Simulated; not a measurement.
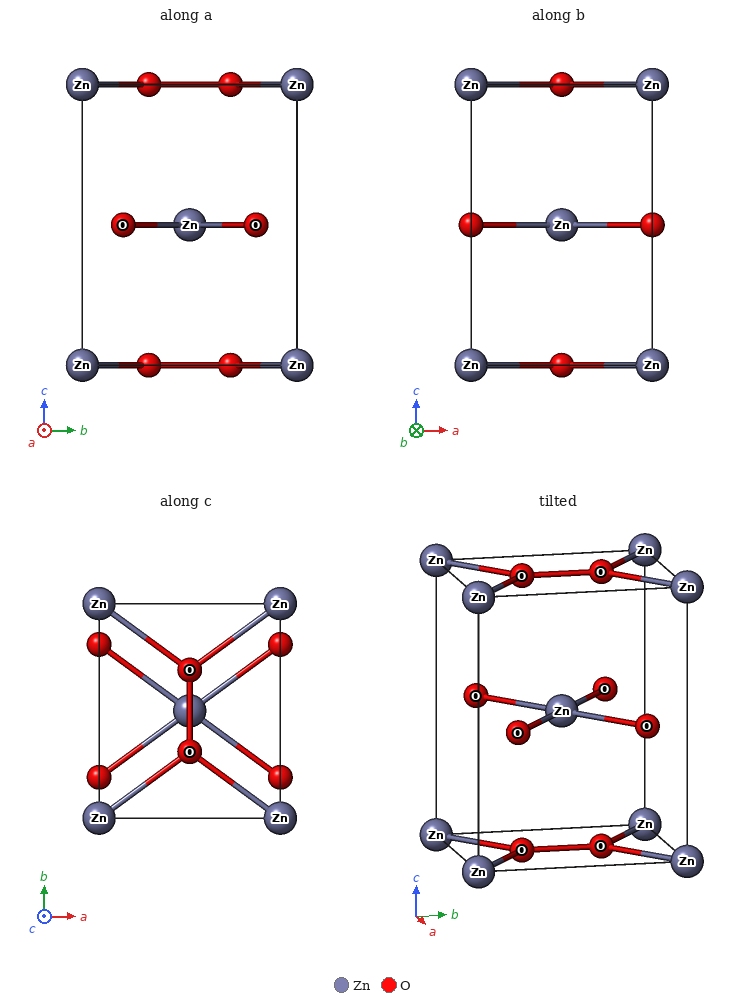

Ball-and-stick drawing of the structure, looking along the a axis, along the b axis, along the c axis and slightly off an axis. The conventional unit cell is drawn as a box.

Lattice parameters: a = 3.2792 Å, b = 3.8812 Å, c = 5.0779 Å, α = 90.000°, β = 90.000°, γ = 90.000°.

> Write down what is shown as a CIF with its space group and independent sites, with free fractional coordinates to two decimals.

```cif
data_structure
_symmetry_space_group_name_H-M 'I m m m'
_symmetry_Int_Tables_number 71
_cell_length_a 3.2792
_cell_length_b 3.8812
_cell_length_c 5.0779
_cell_angle_alpha 90.000
_cell_angle_beta 90.000
_cell_angle_gamma 90.000
_cell_volume 64.63
loop_
_atom_site_label
_atom_site_type_symbol
_atom_site_symmetry_multiplicity
_atom_site_Wyckoff_symbol
_atom_site_fract_x
_atom_site_fract_y
_atom_site_fract_z
_atom_site_occupancy
Zn1 Zn 2 a 0.00 0.00 0.00 1
O1 O 4 h 0.50 0.69 0.00 1
```

The initial geometry was a structure type filled with these elements by a generator (whether the compound takes this form wasn't checked). The final geometry of a relaxation with the program, DFT PBE, scalar-relativistic, plane waves, PAW is shown.

The PBE cell relaxation behind this (3 atoms in its input) took 98 s on one thread of Arm Neoverse V1, with a peak memory of 0.48 GiB. Launch command: `dft run input.yaml --threads 1 --pin off --max-ram 2048MiB --backend cpu --events-out ev --progress --plain --runs-dir out`. The host was shared, and the program was a development build.
